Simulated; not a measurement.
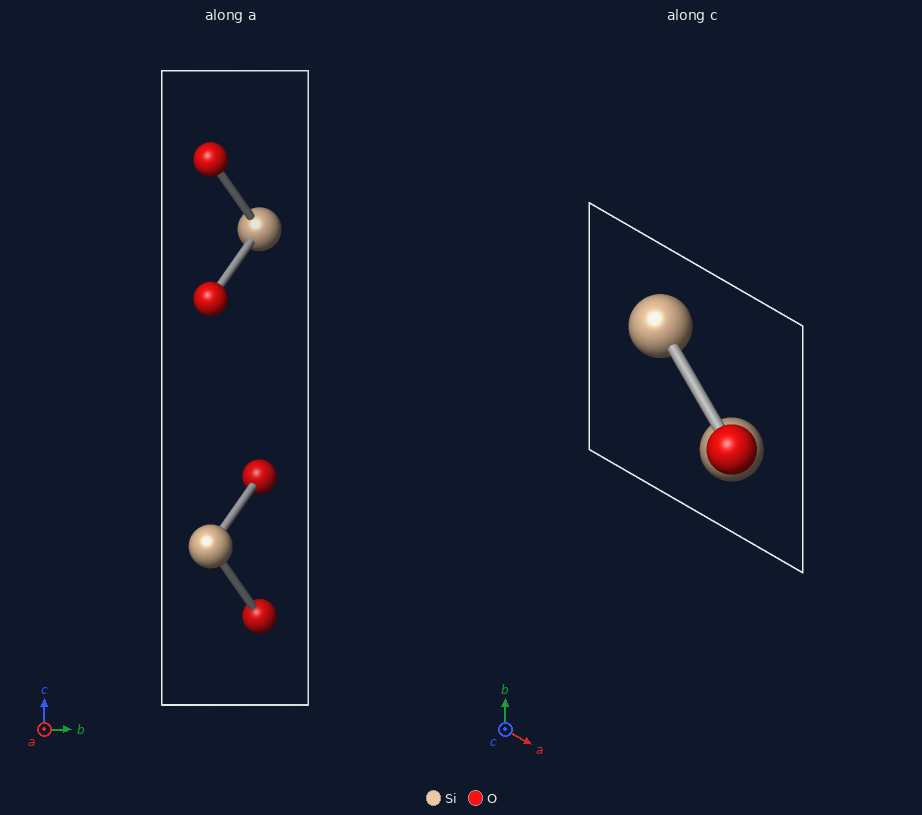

Structure drawing (ball-and-stick), viewed along the a axis and along the c axis. The outline marks the conventional unit cell.

SiO₂, space group P6_3/mmc (No. 194), a = 2.60 Å, b = 2.60 Å, c = 9.73 Å, α = 90.00°, β = 90.00°, γ = 120.00°.

The calculation used DFT, r2SCAN+rVV10, plane waves, PAW, with an energy cutoff of 500 eV, a 12×12×4 k-point mesh, Fermi-Dirac smearing of 0.03 eV, no spin polarisation.

### Metal or not?

An insulator at this level, with a gap of 3.92 eV, indirect; the smallest direct gap is 4.43 eV.

### What is the pressure at this volume?

The computed pressure is 0.0 GPa, close to zero.

The structure comes from a structure type filled with these elements by a generator (whether the compound takes this form wasn't checked). Earlier steps of the study, as a rule a relaxation of our own, may have changed the cell and positions, so they can lie some per cent off the listed ones. It went into a calculation with the program.

Run time: the r2SCAN+rVV10 single point behind this (6 atoms in its input) took 11 s of wall time on 2 threads of Intel Xeon Platinum 8259CL (Skylake/Cascade Lake), with a peak memory of 0.65 GiB. The host was shared, and the program was a development build.
